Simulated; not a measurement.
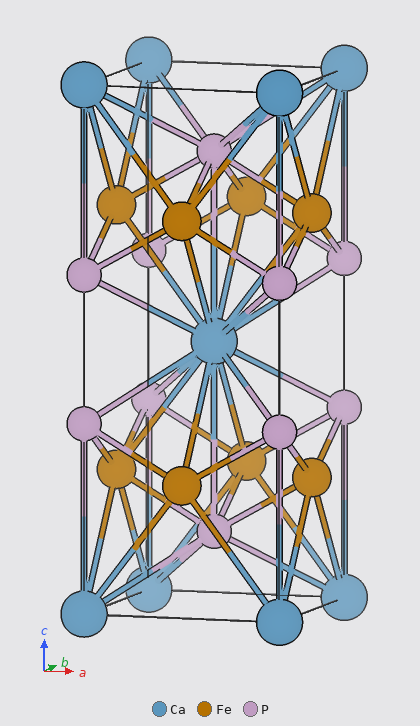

An orthographic ball-and-stick view of the structure, slightly off an axis. The conventional unit cell is outlined; an atom on or near a face, edge or corner is repeated at each equivalent position.

CaFe2P2, ThCr₂Si₂ type, space group I4/mmm (No. 139), a = 3.827 Å, b = 3.827 Å, c = 9.915 Å, α = 90.00°, β = 90.00°, γ = 90.00°. The initial geometry was a structure type known for this compound. Earlier steps of the study, as a rule a relaxation of our own, may have changed the cell and positions, so they can lie some per cent off the listed ones. The program was used for an electronic-structure calculation on it.

This one geometry was computed with an electronic-structure code (DFT, plane waves, PAW) at four levels of theory: PBE with spin-orbit coupling, LDA, r2SCAN and PBEsol.

### Which level gives the highest pressure at this volume, and what does that say about its equilibrium volume?

Highest: PBE with spin-orbit coupling (0.0 GPa), which points to the largest equilibrium volume. Lowest, with the smallest volume: LDA (-9.5 GPa). Levels within 0.5 GPa of each other can't be told apart.

### How does the band gap change with the level of theory?

All levels give a metal.

### Collect the results in a table.

| level | cutoff (eV) | k-mesh of the run's cell | gap (eV) | pressure (GPa) | absolute moment (μB/atom) |
| --- | --- | --- | --- | --- | --- |
| PBE with spin-orbit coupling | 420 | 10×10×10 | metal | 0.0 | 0.00 |
| LDA | 420 | 10×10×10 | metal | -9.5 | 0.00 |
| r2SCAN | 500 | 10×10×10 | metal | -3.3 | 0.00 |
| PBEsol | 420 | 10×10×10 | metal | -5.4 | 0.00 |

Gaps are taken on the k-mesh or band path of each run.

Wall-clock times with 5 atoms in the input: LDA single point, 9.3 s; PBEsol single point, 9.4 s; r2SCAN single point, 69 s; PBE single point with spin-orbit coupling, 1.9 min. They ran on 4 threads of AMD EPYC 7R43 (Zen 3). Launch command: `dft run input.yaml --threads 4 --pin off --max-ram 7168MiB --backend cpu --events-out ev --progress --plain --runs-dir out`. This isn't a like-for-like benchmark. The hosts were shared, so the times are rough. The program was a development build.
